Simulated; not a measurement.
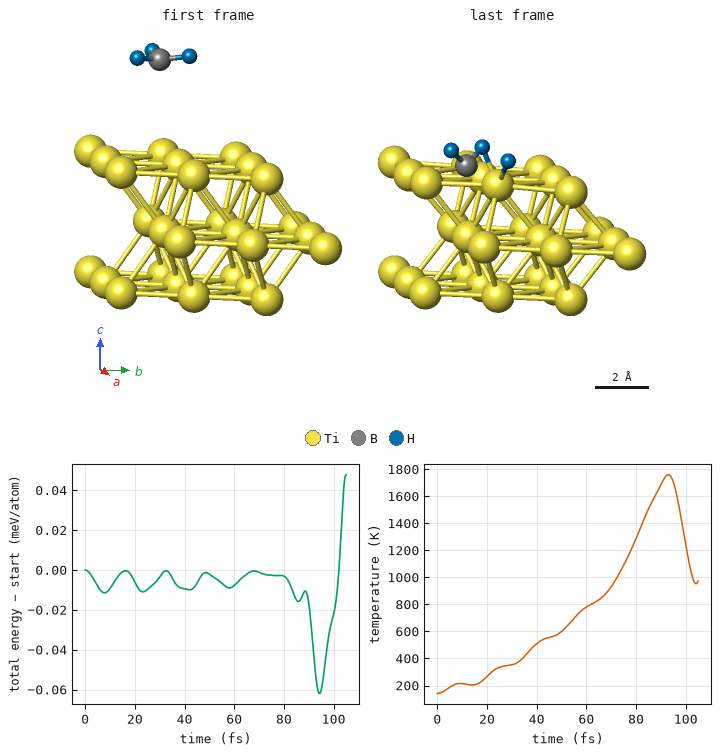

Molecular dynamics of BH3 on Ti(0001) (31 atoms in the cell), 105 fs long. The picture is a ball-and-stick view of the simulation cell, with the vacuum cut short, seen slightly off an axis. Bonds to atoms that aren't drawn are left out.

Theory: DFT LDA, scalar-relativistic, plane waves, PAW. Set-up: plane-wave cutoff 420 eV; k-point mesh 2 × 2 × 1; Fermi-Dirac smearing 0.15 eV; low-accuracy preset; 9 atoms held fixed; constant energy (NVE); time step 0.5 fs; at the start 4 atoms move with typed velocities and the others are at rest.

Check the integration.

Answer. The total energy stays between −0.062 and 0.048 meV per atom of its start. A straight-line fit has a slope that amounts to −0.012 meV per atom over 105 fs (under 0.1 % of the mean kinetic energy), its mean offset in the second half is under 0.1 %, and the ripple about the line is under 0.1 % of the kinetic energy's fluctuation. With a drift under 2 % and a ripple under 7 %, the integration is accurate. Over the second half the temperature averages 1161 K (spread ±348 K). It is well above the start because potential energy is released as heat. The potential energy still changes at the end, so equilibrium isn't shown. The potential energy in the second half lies on average 93.6 meV per atom below the first frame.

Limits of the set-up: the program's low-accuracy preset was used.

PAW datasets: the set soft_1.

Time and hardware: the LDA dynamics run behind this (31 atoms in its input) took 75 min on 4 threads of Arm Neoverse V1, with a peak memory of 5 GiB. The command was `dft run input.yaml --threads 4 --pin off --max-ram 10240MiB --backend cpu --events-out ev --progress --plain --runs-dir out`. The host was shared, and the program was a development build.
